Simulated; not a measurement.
System: Bi₂TeSe₂.

How it was computed, with an electronic-structure code: relaxed lattice of one prototype by several density functionals, zero stress, symmetry kept, spin-unpolarised plane waves. All runs: no spin-orbit coupling.

```csv
setting,value
prototype,tetradymite
atoms in cell,5
periodic directions,3
```

Describe the result: the volume per atom by functional. The cases: PBE-D4; r2SCAN+rVV10; PBE-D3(BJ).

PBE-D4 gives 29.877 Å³, PBE-D3(BJ) 29.956 Å³ and r2SCAN+rVV10 30.834 Å³. The lattice constant a, in Å, is 4.229 for PBE-D4, 4.234 for r2SCAN+rVV10 and 4.232 for PBE-D3(BJ). The lattice constant c, in Å, is 28.941 for PBE-D4, 29.792 for r2SCAN+rVV10 and 28.967 for PBE-D3(BJ).

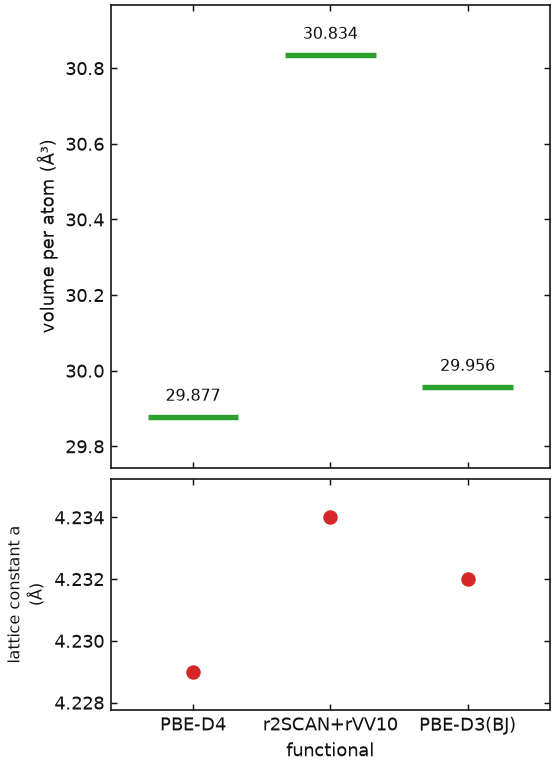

Timing: 3 timed runs behind this (inputs of 5 atoms) took 21 s to 1.7 min of wall time each, on 4 threads of Arm Neoverse N1. The hosts were shared, and the program was a development build.
